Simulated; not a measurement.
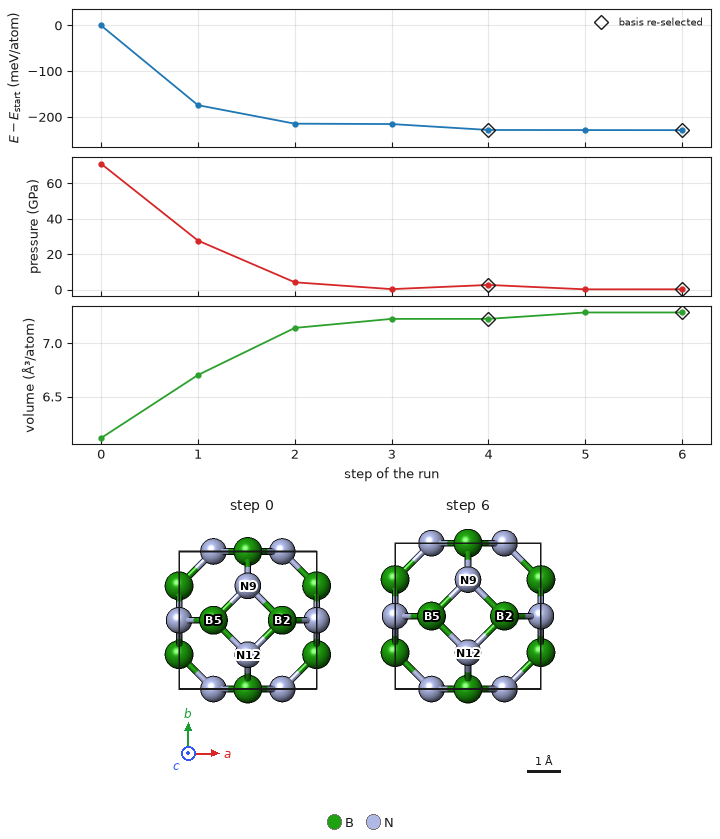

First and last geometry of a relaxation of solid BN (a generated structure, set up in Pm-3n) (coarse preliminary run), with the history of the run. Style: ball-and-stick. Shown: the cell of the calculation, along the c axis.

Theory: DFT PBE, scalar-relativistic, plane waves, PAW. Set-up: plane-wave cutoff 420 eV; k-point mesh 4 × 4 × 4; occupations gaussian; smearing width 0.1 eV; no spin polarisation; cell and atoms relaxed; force threshold 0.04 eV/Å; at most 70 steps.

What do the curves and the structures tell?

Answer. It converged. The energy falls by 229 meV per atom in 4 accepted moves (6 points after the start). All forces vanish by symmetry, so only the cell relaxes. The pressure goes from 71.05 to 0.23 GPa. The SCF was repeated twice at an unchanged geometry on a basis and grid sized afresh for the cell, which shifted the energy by 12.9 meV per atom at most. The atoms keep their places relative to the cell (all moves are under 0.005 Å). Cell: a = b = c 4.186 → 4.439 Å (+6.0 %). Volume +19.2 %. Among the contacts that change: B–N 1.480 → 1.569 Å. The space group stays Pm-3n (No. 223).

```
step  E − E(0), meV/atom  pressure, GPa  volume, Å³/atom                      note
   0                0.00          71.05            6.113                          
   1             -174.10          27.72            6.703                          
   2             -214.56           4.19            7.144                          
   3             -215.37           0.33            7.229                          
   4             -228.30           2.69            7.229  same geometry, new basis
   5             -228.54           0.22            7.289                          
   6             -228.70           0.23            7.289  same geometry, new basis
```

The PBE cell relaxation behind this (12 atoms in its input) took 15 s (wall time) on one thread of Arm Neoverse V1, with a peak memory of 0.33 GiB. The command was `dft run input.yaml --threads 1 --pin off --max-ram 2560MiB --backend cpu --events-out ev --progress --plain --runs-dir out`. The host was shared, and the program was a development build.
